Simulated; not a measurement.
## Electronic structure of AlGaAs2 in real space

Input

```
crystal:
  lattice:
    - [-2.6281031719, 2.6281031719, 5.3338523084]
    - [2.6281031719, -2.6281031719, 5.3338523084]
    - [2.6281031719, 2.6281031719, -5.3338523084]
  atoms:
    - { symbol: Al, position: [0.0, 0.0, 0.0] }
    - { symbol: Al, position: [0.75, 0.25, 0.5] }
    - { symbol: Ga, position: [0.25, 0.75, 0.5] }
    - { symbol: Ga, position: [0.5, 0.5, 0.0] }
    - { symbol: As, position: [0.2457781098, 0.2457781098, 0.0] }
    - { symbol: As, position: [-0.0042218902, 0.4957781098, 0.5] }
    - { symbol: As, position: [0.7542218902, 0.7542218902, 0.0] }
    - { symbol: As, position: [0.5042218902, 1.0042218902, 0.5] }
kpoints:
  mp_grid: { grid: [6, 6, 6] }
hamiltonian:
  xc: r2scan
  dispersion: rvv10
scf:
  occupations: { method: fermi_dirac, width: 0.03 }
relax:
  f_tol: 0.01
  cell: {}
  max_steps: 120
output:
  write_density: true
  write_potential: true
  elf: true
  volumetric_format: npy
```

Command:

```sh
dft run input.yaml --threads 2 --pin off --max-ram 29491MiB --backend cpu --events-out ev --progress --plain --runs-dir out
```

Below, planes, directions and counts refer to the conventional cell (a = 5.26 Å, b = 5.26 Å, c = 10.69 Å, α = 90.00°, β = 90.00°, γ = 90.00°).

The fields are those of the relaxed geometry.

Space group I4₁/amd; a structure from a database of computed crystals, not necessarily the ambient phase; started from the LiScO2-141 prototype, which need not be the ambient phase.

Method: DFT, r2SCAN+rVV10, plane waves, PAW.

The density is the valence pseudo-density of a PAW calculation; it isn't the true density close to the nuclei.

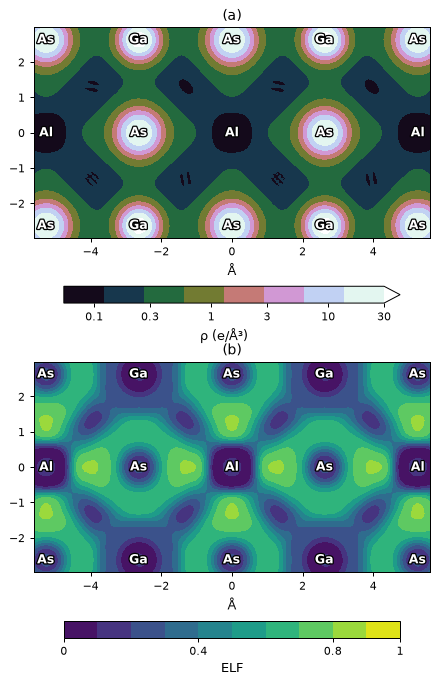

Figure 1. (a) valence pseudo-density; (b) electron localisation function on the (001) plane of the conventional cell.

Describe what can be read from this map.

- The section cuts through Al, Ga and As sites.
- Al–As (2.63 Å): ρ is about 0.34 e/Å³ halfway; the ELF peaks at about 0.80 between the atoms.
- Ga–As (2.63 Å): ρ at the midpoint is about 0.35 e/Å³; the ELF is about 0.60 at the midpoint.
- Between the atoms the lowest density in this plane is 0.11 e/Å³.
- The features right at Ga lie inside the PAW spheres, where the map follows smoothed inner orbitals and isn't to be read closely.

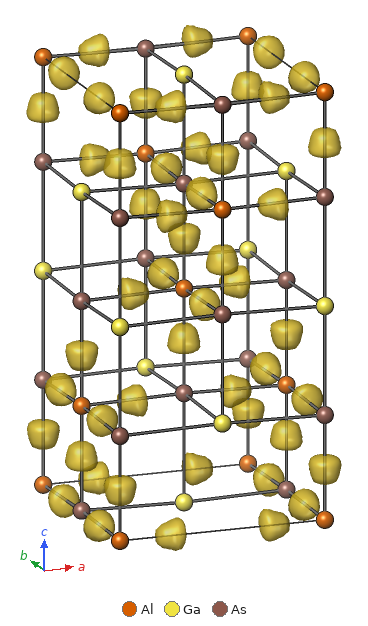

Figure 2. Isosurface of the ELF at 0.75 (yellow), seen slightly off an axis. Core shells and regions of very low density are left out. Sticks mark near contacts.

Describe the localisation domains.

The surface consists of 24 regions between bonded Al–As atoms (shared pairs), counted in one cell of 16 atoms. Regions shared between cells count once. Along the contacts the grid gives the following. Al–As (2.62 Å): the ELF peaks at about 0.85 between the atoms.

Run time: the r2SCAN+rVV10 relaxation behind this (8 atoms in its input) took 77 s of wall time on 2 threads of AMD EPYC 7R13 (Zen 3), with a peak memory of 1.5 GiB. The host was shared, and the program was a development build.
